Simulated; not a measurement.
Run report: EuO, single-point calculation

- system: EuO (2 atoms in the cell)
- method: DFT, LDA, paw_fr, spin-orbit coupling, Ueff = 6 eV on Eu f

The structure was built on a prototype by a generator; it need not be a known phase. The run did not end well.

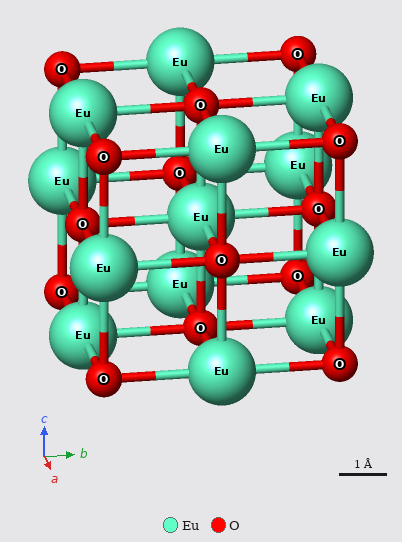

Figure 1. The structure as given in the input (ball-and-stick view of the cell 4 times as large as that of the calculation, set on its symmetry axes, seen at an oblique angle).

**Outcome**

- outcome: stopped at the time limit
- space group (tolerance 0.01 Å): Fm-3m (225)
- hardware: 4 threads of Intel Xeon (Sapphire Rapids), 16 GiB of memory available, shared host
- wall time: 67 s (CPU time 4.3 min)
- peak memory: 2 GiB

**What went wrong**

Settings chosen away from the usual ones: hamiltonian.xc = "lda", hamiltonian.pseudopotentials = {"kind": "paw_fr"}, magnetization = {"noncollinear": true, "spin_orbit": true}, crystal.symmetry = {"detect": false}. The run was cut off by its time limit, so the output is incomplete. Warnings of the run: the SCF threshold is looser than advised for the printed stress; cancelled by the caller after 1 completed SCF iterations.

**Input file**
```yaml
crystal:
  lattice:
    - [0.0, 2.5719519658, 2.5719519658]
    - [2.5719519658, 0.0, 2.5719519658]
    - [2.5719519658, 2.5719519658, 0.0]
  atoms:
    - { symbol: Eu, position: [0.5, 0.5, 0.5], spin: 7.0, spin_axis: [0, 0, 1] }
    - { symbol: O, position: [0.0, 0.0, 0.0] }
  symmetry: { detect: false }
basis:
  ecutwfc: 420
  ecutrho_ratio: 4
kpoints:
  mp_grid: { grid: [8, 8, 8] }
hamiltonian:
  xc: lda
  hubbard: { sites: [{ species: Eu, l: f, u_eff: 6.0 }] }
  pseudopotentials: { kind: paw_fr }
scf:
  occupations: { method: gaussian, width: 0.05 }
output:
  forces: true
  stress: true
magnetization:
  noncollinear: true
  spin_orbit: true
```

Command:
```bash
dft run input.yaml --threads 4 --pin off --max-ram 6144MiB --backend cpu --events-out ev --progress --plain --runs-dir out
```

**Output**
```
Warning: output.stress: scf.convergence.dr2_threshold = 1e-7 eV (the SCF's general default) is looser than the 2e-10 eV advised for a printed stress (1e-10 eV for each atom of the cell: 2). What an SCF threshold leaves in a stress goes as its square root, and in the free energy as the threshold itself, and one threshold admits the most on a small cell: of the crystals measured, under no hybrid functional and no lock of the moments, on runs that ended without the residual-converged pass, on stresses that held no estimate of that error, the worst erred by over 100 MPa in a component at 1e-7 eV an atom and by under 5 at 1e-10. Set scf.convergence.dr2_threshold to 2e-10 eV or tighter. The threshold is an SCF's pass mark: one that does not reach it within its budget of iterations ends unconverged, or closes short of it on a stop that the run arms, and scf.convergence.dr2_threshold's page says what that costs each kind of run
Eu: projections on atomic orbitals take those of the free atom [Kr 4d10] 4f7 5s2 5p6 5d0 6s2, of charge +0.00 (hamiltonian.pseudopotentials.projection_atoms); the dataset's partial waves leave at most 9.9e-4 of an orbital's norm unspanned inside its sphere
O: projections on atomic orbitals take those of the free atom [He] 2s2 2p4, of charge +0.00 (hamiltonian.pseudopotentials.projection_atoms); the dataset's partial waves leave at most 1.5e-11 of an orbital's norm unspanned inside its sphere
band count auto-derived: 38, from the close of a first SCF at 32 (N_el = 23.0; filled up to band 23; 32 by the electrons, moments and atoms)
Engine: dft, x86_64-unknown-linux-gnu
Pseudopotentials: kind: paw_fr
Pseudopotential: Eu, paw_fr, valence charge 17, recommended cutoff 420 eV (normal), Eu.paw#standard-fr
Pseudopotential: O, paw_fr, valence charge 6, recommended cutoff 420 eV (normal), O.paw#standard-fr
Functional definition: SPW92
  exchange = slater_x
  correlation = pw_c
Crystal: 2 atoms, lattice volume = 34.027 Å³
Basis set: ecut = 420 eV, 645 PW (Γ)
Bands: 32, of which v1, the nominal top of the filled ones, is band 23 counted from 1 (22 counted from 0)
Symmetry: 1 space group operations
k-points: 512
Projection manifold: j_resolved (fully-relativistic pseudo-atomic orbitals)
Non-local potential: Eu, projectors of the file, l = 0: 3, l = 1: 4, l = 2: 4, l = 3: 6
Non-local potential: O, projectors of the file, l = 0: 2, l = 1: 4, l = 2: 2
PAW form: soft (Blöchl's): semilocal exchange-correlation on the pseudo side does not see the compensation charge
PAW frozen core: Eu, regenerated for the run's functional, and the local potential with it (the file was generated under x = pbe(κ = 0.804, μ = 0.2195149727645171), c = pbe(β = 0.06672455060314922))
PAW frozen core: O, regenerated for the run's functional, and the local potential with it (the file was generated under x = pbe(κ = 0.804, μ = 0.2195149727645171), c = pbe(β = 0.06672455060314922))
PAW one-centre angular grid: Eu, 590 points (default); XC on 64 Gauss nodes
PAW one-centre angular grid: O, 110 points (default); XC on 64 Gauss nodes
Initial density: superposition of atomic densities (chi_scale 0.1, normalization cell)
Starting moments: Σ|m| = 7 μB on 1 of 2 sites
Initial wavefunctions: pseudopotential atomic-orbital guess
Functional: x = slater, c = lda
SCF iter   1: F=—  HF=-9131.883708 eV  |F-HF|=—  |Δ(HF+E_count)|=         —  Δρ=6.08e-1  dr2=6.37e0  dr2_m=2.89e1  ethr=3.10e-3  |M|=6.98e0 ∫|m|=7.17e0 μB  |m|>n=0.0e0 m-floor=0.0e0 τ_xc=0.0e0  β_m=1.00  ⟨swp⟩=5.7  Hψ=83710  notcnv=0  defer=81
preconditioner: auto → none  [insulator: Δε(μ)=1.641 eV  Ē_g=13.903 eV  σ=0.050 eV  W_gap=1.00  n_scr=14 (ndim 8)  ℏωp=29.2 eV  f_vac=0.000  D(μ)=0.00/eV (n_scr^D=0)  ε∞_Penn≈5.4]
SCF iter   2: F=—  HF=-9123.823959 eV  |F-HF|=—  |Δ(HF+E_count)|=    8.06e0  Δρ=6.41e-2  dr2=3.67e-1  dr2_m=3.20e-1  ethr=3.10e-3  |M|=6.98e0 ∫|m|=7.19e0 μB  |m|>n=4.4e-3 m-floor=0.0e0 τ_xc=1.9e-20  β_m=1.00  ⟨swp⟩=4.5  Hψ=51065  notcnv=0  defer=1740
SCF iter   3: F=—  HF=-9127.222565 eV  |F-HF|=—  |Δ(HF+E_count)|=    3.40e0  Δρ=2.54e-2  dr2=1.36e-1  dr2_m=1.29e-2  ethr=1.60e-3  |M|=6.98e0 ∫|m|=7.17e0 μB  |m|>n=2.4e-3 m-floor=0.0e0 τ_xc=3.6e-20  β_m=1.00  ⟨swp⟩=3.1  Hψ=31069  notcnv=0  defer=1680
SCF iter   4: F=—  HF=-9129.998558 eV  |F-HF|=—  |Δ(HF+E_count)|=    2.78e0  Δρ=1.21e-2  dr2=8.19e-3  dr2_m=1.14e-2  ethr=5.92e-4  |M|=6.97e0 ∫|m|=7.17e0 μB  |m|>n=9.0e-4 m-floor=0.0e0 τ_xc=4.6e-20  β_m=0.30  ⟨swp⟩=3.4  Hψ=36631  notcnv=0  defer=1663
Mixer restart at iter 4: flushing history
spin-set hold released at iteration 4 (site moments contracting): the magnetisation degrees of freedom join the quasi-Newton model from the next iteration; the mixer history was flushed
SCF iter   5: F=—  HF=-9131.615431 eV  |F-HF|=—  |Δ(HF+E_count)|=    1.62e0  Δρ=9.35e-3  dr2=1.38e-2  dr2_m=6.83e-3  ethr=3.56e-5  |M|=6.97e0 ∫|m|=7.16e0 μB  |m|>n=0.0e0 m-floor=0.0e0 τ_xc=5.2e-20  β_m=0.65  ⟨swp⟩=3.0  Hψ=40288  notcnv=0  defer=1663
SCF iter   6: F=—  HF=-9132.766572 eV  |F-HF|=—  |Δ(HF+E_count)|=    1.15e0  Δρ=4.32e-2  dr2=5.16e-1  dr2_m=1.10e-1  ethr=3.56e-5  |M|=6.96e0 ∫|m|=7.13e0 μB  |m|>n=0.0e0 m-floor=0.0e0 τ_xc=6.7e-20  β_m=0.45  ⟨swp⟩=4.5  Hψ=53272  notcnv=0  defer=1661
SCF iter   7: F=—  HF=-9132.615938 eV  |F-HF|=—  |Δ(HF+E_count)|=   1.51e-1  Δρ=5.99e-3  dr2=1.88e-3  dr2_m=2.81e-3  ethr=3.56e-5  |M|=6.96e0 ∫|m|=7.15e0 μB  |m|>n=0.0e0 m-floor=0.0e0 τ_xc=7.0e-20  β_m=0.55  ⟨swp⟩=3.9  Hψ=43850  notcnv=0  defer=1634
SCF iter   8: F=—  HF=-9132.620161 eV  |F-HF|=—  |Δ(HF+E_count)|=   4.22e-3  Δρ=3.90e-3  dr2=4.89e-3  dr2_m=8.35e-4  ethr=8.19e-6  |M|=6.96e0 ∫|m|=7.14e0 μB  |m|>n=0.0e0 m-floor=0.0e0 τ_xc=8.1e-20  β_m=0.48  ⟨swp⟩=2.2  Hψ=34267  notcnv=0  defer=1627
SCF iter   9: F=—  HF=-9132.619778 eV  |F-HF|=—  |Δ(HF+E_count)|=   3.82e-4  Δρ=1.77e-3  dr2=1.35e-4  dr2_m=2.48e-4  ethr=8.19e-6  |M|=6.96e0 ∫|m|=7.14e0 μB  |m|>n=0.0e0 m-floor=0.0e0 τ_xc=8.4e-20  β_m=0.69  ⟨swp⟩=2.3  Hψ=26611  notcnv=0  defer=1627
SCF iter  10: F=—  HF=-9132.620507 eV  |F-HF|=—  |Δ(HF+E_count)|=   7.29e-4  Δρ=2.31e-4  dr2=4.86e-6  dr2_m=5.88e-6  ethr=5.86e-7  |M|=6.96e0 ∫|m|=7.14e0 μB  |m|>n=0.0e0 m-floor=0.0e0 τ_xc=9.7e-20  β_m=0.84  ⟨swp⟩=3.0  Hψ=31463  notcnv=0  defer=1627
SCF iter  11: F=—  HF=-9132.620691 eV  |F-HF|=—  |Δ(HF+E_count)|=   1.84e-4  Δρ=9.25e-5  dr2=2.77e-6  dr2_m=7.37e-7  ethr=2.11e-8  |M|=6.95e0 ∫|m|=7.13e0 μB  |m|>n=0.0e0 m-floor=0.0e0 τ_xc=1.1e-19  β_m=0.91  ⟨swp⟩=3.7  Hψ=36287  notcnv=0  defer=1627
SCF iter  12: F=—  HF=-9132.620692 eV  |F-HF|=—  |Δ(HF+E_count)|=   1.08e-6  Δρ=3.34e-5  dr2=8.11e-8  dr2_m=2.11e-7  ethr=4.35e-10  |M|=6.95e0 ∫|m|=7.13e0 μB  |m|>n=0.0e0 m-floor=0.0e0 τ_xc=1.2e-19  β_m=0.95  ⟨swp⟩=20.4  Hψ=152021  notcnv=0
SCF iter  13: F=—  HF=-9132.620693 eV  |F-HF|=—  |Δ(HF+E_count)|=   9.70e-7  Δρ=1.81e-5  dr2=3.96e-9  dr2_m=5.24e-8  ethr=3.53e-10  |M|=6.95e0 ∫|m|=7.13e0 μB  |m|>n=0.0e0 m-floor=0.0e0 τ_xc=1.2e-19  β_m=0.98  ⟨swp⟩=8.3  Hψ=86646  notcnv=0
SCF iter  14: F=-9132.620694 eV  HF=-9132.620694 eV  |F-HF|=3.49e-9  |Δ(HF+E_count)|=   4.50e-7  Δρ=4.34e-6  dr2=4.44e-9  dr2_m=1.54e-9  ethr=1.72e-11  |M|=6.95e0 ∫|m|=7.13e0 μB  |m|>n=0.0e0 m-floor=0.0e0 τ_xc=1.3e-19  ⟨swp⟩=8.1  Hψ=85508  notcnv=0
SCF 1, on 32 bands, converged in 14 iterations: F = -9132.620694 eV; the run's SCF on all bands comes behind
  greatest PAW one-centre occupation: 0.989 electrons in one spin orbital (limit 2), on the Eu atom at site 0 (counted from 0), in its partial waves of l = 0
The result of the SCF on 32 bands, without a stress, told ahead of the SCF on all bands, whose result is the run's:
SCF converged after 14 iterations
Magnetization: |M| = 6.9542 μB,  M = (+0.0000, -0.0000, +6.9542) μB
Absolute magnetization: 7.1343 μB (∫|m|, with the PAW one-centre terms)
  site 0: m = (+0.0000, -0.0000, +6.6920) μB, |m| = 6.6920 μB  (R = 1.06 Å)
  site 1: m = (-0.0000, +0.0000, -0.0744) μB, |m| = 0.0744 μB  (R = 1.06 Å)
Free energy (F): -9132.620694 eV
Harris-Foulkes:  -9132.620694 eV  (|F-HF|=3.49e-9)
Internal energy: -9132.620574 eV  (E = F + TS)
E sigma→0 (E₀):  -9132.620634 eV
Entropy (-TS):   -0.000120 eV (-0.060 meV/atom)
Fermi energy:    12.464798 eV
--- Per-component energies (eV) ---
  E_band       = 44.869551
  E_kinetic    = 526.307389
  E_local      = -1974.802543  (includes V_loc(G=0)·N_el)
  E_nonlocal   = 535.649365
  E_hartree    = 771.854332
  E_xc         = -248.683972
  E_vxc        = -296.448299  (∫ρ·V_xc dr)
  E_hubbard    = 0.246489  (on-site DFT+U / exact-exchange correction)
  E_vhub       = -20.382203  (the Hubbard potential's part of the band-sum identity)
  E_paw        = -6347.633588  (= ΣΔE_a)
  E_vpaw       = -269.168748  (= ΣTr[D̂ρ^β])
  E_aug_tail   = 0.002463  (compensation charges beyond the density's cutoff)
  E_ewald      = -2396.793086
  E_core_change = 1.232577  (= ΣΔE_core)
  E_smearing   = -0.000120  (= −TS)
  E_closure    = 0.000000  (closes the sum)
  Σ components = -9132.620694   (vs F -9132.620694, Δ=0.00e0)
--- Hubbard shell moments (per corrected site; Tr N, ν in electrons; μ in μ_B) ---
  shell 0: Tr N=6.9584  μ_S=(+0.0000, -0.0000, +6.8757)  μ_L=(-0.0000, -0.0000, -0.0033)  μ=(+0.0000, -0.0000, +6.8724)  ν=0.2019 along (+0.000, -0.000, +1.000)
--- Forces (eV/Å), atoms counted from 1 ---
  atom   1  Eu     0.00001199    -0.00000083     0.00002941
  atom   2  O     -0.00000240     0.00000053    -0.00000619
  max |Σ_I F_I| component: 2.32e-5 eV/Å
--- Band table (eV; the first three rows and the last of 512) ---
  k-point 0: bands = ["-27.0663", "-24.1653", "-7.8783", "-7.1667", "-4.7849", "-4.7352", "-4.4524", "-3.3677", "-2.7453", "-2.2508", "9.3676", "9.3677", "9.3702", "9.9544", "9.9963", "10.0407", "11.0504", "11.5131", "11.6127", "11.6586", "12.2688", "12.3320", "12.4924", "13.4198", "14.0519", "15.3789", "15.4206", "15.4719", "16.2783", "16.3350", "16.3754", "17.6898"]
  k-point 1: bands = ["-27.0520", "-24.1463", "-7.9637", "-7.2678", "-5.0695", "-4.9688", "-4.1298", "-3.2589", "-2.6865", "-2.1966", "9.0245", "9.2827", "9.2852", "9.5418", "9.7733", "9.8147", "11.0674", "11.4603", "11.5590", "11.6380", "12.0503", "12.1337", "12.3098", "14.2160", "14.7932", "15.4418", "15.7569", "15.8076", "16.1404", "16.6199", "16.6752", "18.1602"]
  k-point 2: bands = ["-27.0170", "-24.1000", "-8.1881", "-7.4917", "-5.4441", "-5.2542", "-3.8770", "-3.0353", "-2.6137", "-2.0253", "8.3583", "8.7180", "9.0714", "9.0746", "9.3401", "9.3637", "11.1111", "11.3322", "11.4325", "11.6266", "11.7596", "11.8269", "12.0300", "15.5761", "15.8779", "15.9833", "16.4943", "16.6643", "16.7414", "17.4821", "17.5449", "19.2909"]
  k-point 511: bands = ["-27.0520", "-24.1463", "-7.9637", "-7.2678", "-5.0695", "-4.9688", "-4.1298", "-3.2589", "-2.6865", "-2.1966", "9.0245", "9.2827", "9.2852", "9.5418", "9.7733", "9.8147", "11.0674", "11.4603", "11.5590", "11.6380", "12.0503", "12.1337", "12.3098", "14.2160", "14.7932", "15.4418", "15.7569", "15.8076", "16.1404", "16.6199", "16.6752", "18.1602"]
Bands: 38, of which v1, the nominal top of the filled ones, is band 23 counted from 1 (22 counted from 0)
Projection manifold: j_resolved (fully-relativistic pseudo-atomic orbitals)
Initial density: handed on by an earlier stage of this run
Starting moments: Σ|m| = 7 μB on 1 of 2 sites; this step starts from the density that it was given
iter 1 solved again at ethr=1.14e-7 eV; its pass at ethr=3.10e-3 eV (dr2=2.63e-5 eV) is discarded
SCF iter   1: F=—  HF=-9132.620694 eV  |F-HF|=—  |Δ(HF+E_count)|=         —  Δρ=4.56e-6  dr2=4.65e-9  dr2_m=1.42e-9  ethr=1.14e-7  |M|=6.95e0 ∫|m|=7.13e0 μB  |m|>n=0.0e0 m-floor=0.0e0 τ_xc=1.3e-19  β_m=0.30  ⟨swp⟩=3.8  Hψ=159934  notcnv=0
```

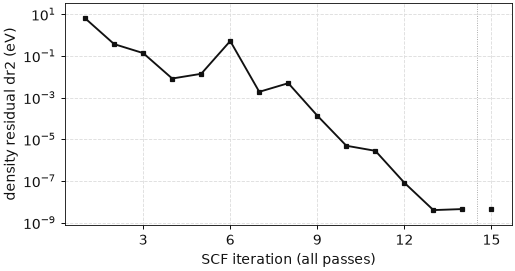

Figure 2. Convergence of the self-consistent field: density residual dr2 against the SCF iteration. The dotted line parts a first SCF on fewer bands from the closing SCF on all bands, which starts from the first one's density. The passes take 14 and 1 iterations.

```
eigensolver tolerance schedule: the retry pair's looser diagonalisation over-reported the residual by 5655.96 of it (diagonalisation noise at 0.26 of the residual, at the tolerance the schedule requests for it); recorded, not acted on — ethr = c·dr2/N_el stays at c = 1.0e-1
preconditioner: auto → none  [insulator: Δε(μ)=0.062 eV  Ē_g=14.682 eV  σ=0.050 eV  W_gap=0.58  n_scr=14 (ndim 8)  ℏωp=29.2 eV  f_vac=0.000  D(μ)=0.10/eV (n_scr^D=0)  ε∞_Penn≈4.9]
Error: SIGTERM received: cancelled by the caller after 1 completed SCF iterations
```
